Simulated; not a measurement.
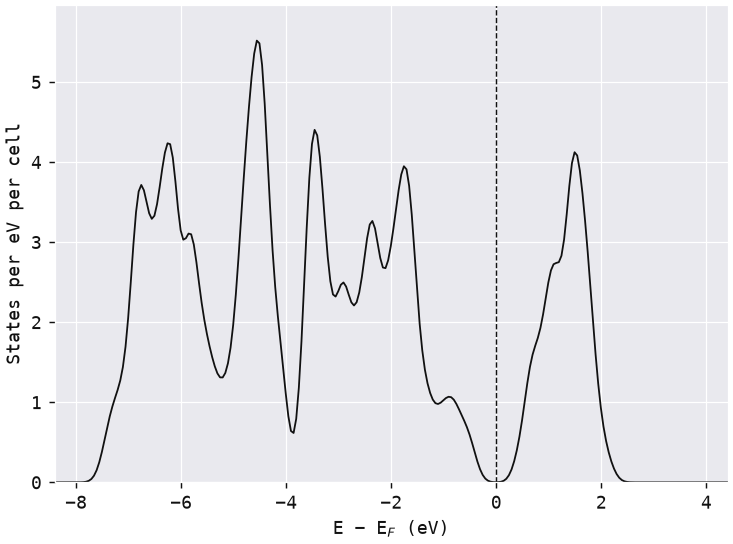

What does this figure show?

Density of states of PtS₂, space group P-3m1, 3 atoms in the cell, 1T (CdI2) bulk type, biaxial (xy) strain +4.6%. Level of theory: DFT, r2SCAN, plane waves, PAW, no spin polarisation, 12×12×6 k mesh. Energies are counted from the Fermi level, put mid-gap where there is a gap. The curve is built from the levels of the k mesh with Gaussians 0.3 eV wide, which also blur the band edges.

There is a gap; over the k points computed it is 0.82 eV (indirect; the smallest direct gap is 1.06 eV). The upper group of valence states starts about 7.1 eV under the valence-band top (which lies at −0.4 eV on this axis), with a gap beneath it; it holds about 18 electrons a cell. Within the window shown, the tallest peak of the filled states lies 4.1 eV under the valence-band top, at about 5.5 states per eV and cell.

The cell is at −6 GPa in this functional. Spin-orbit coupling is left out, which matters for Pt.

Time and hardware: the r2SCAN single point behind this (3 atoms in its input) needed 4.5 s on 4 threads (processor not recorded). The program was a development build.
